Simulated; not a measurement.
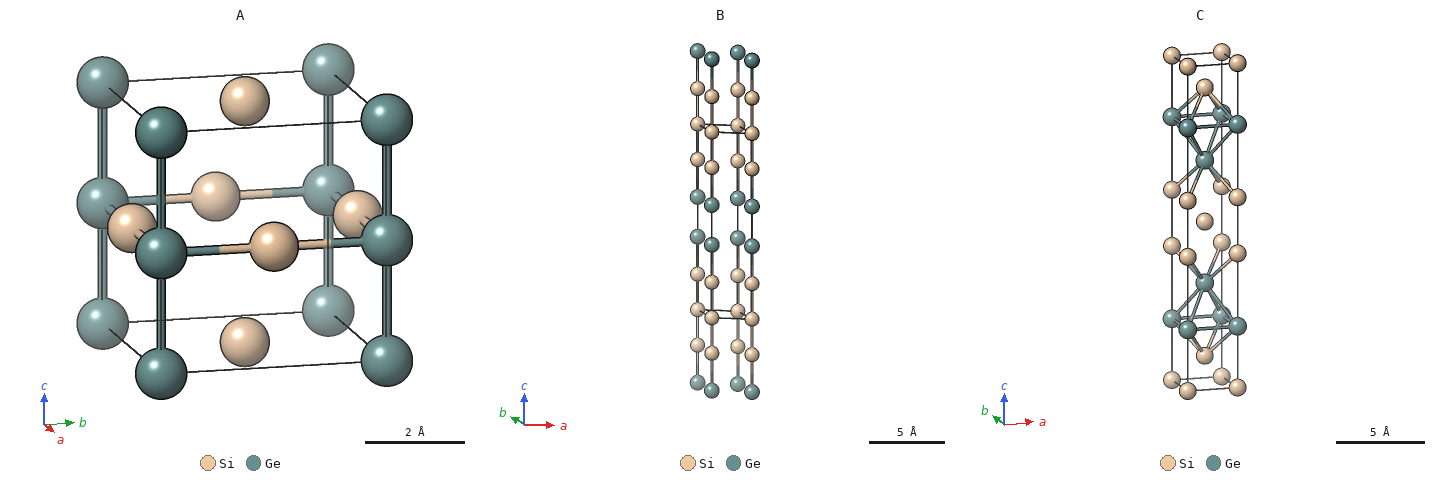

Three structures of Si3Ge2, each relaxed to rest (conventional cells in solid outline, small ones repeated, each panel with its own scale). Method: DFT PBE, scalar-relativistic, plane waves, PAW, without spin polarisation.

Question: What are the structures shown?

Answer: A: 5 atoms a cell on a primitive tetragonal lattice, P4/mmm; B: 5 atoms a cell on a primitive hexagonal lattice, P6/mmm; C: 10 atoms a cell on a body-centred tetragonal lattice, I4/mmm.

Question: Rank them by energy, lowest first.

Answer: B, then C (+142 meV/atom) and A (+807 meV/atom), energies at zero smearing.

Question: Collect the results in a table.

Answer:
| panel | structure | E − E(lowest) (meV/atom) | volume (Å³/atom) | gap (eV) |
| --- | --- | --- | --- | --- |
| B | P6/mmm | 0 | 16.8 | metal |
| C | I4/mmm | 142 | 16.7 | metal |
| A | P4/mmm | 807 | 22.2 | metal |

Some of these may be structure types tried for this composition rather than known phases, and the most stable form need not be among them. Gaps are taken on the k-mesh, the band path or extra points of each run.

Wall time of the runs with 5 atoms in the input: PBE single point, 45 s; PBE cell relaxation (2 runs), 74 s to 8.4 min each. They ran on one thread of AMD EPYC 7R43 (Zen 3) or Intel Xeon Platinum 8259CL (Skylake/Cascade Lake). The times give a sense of scale, and aren't a controlled comparison. The hosts were shared, so the times are rough. The program was a development build.
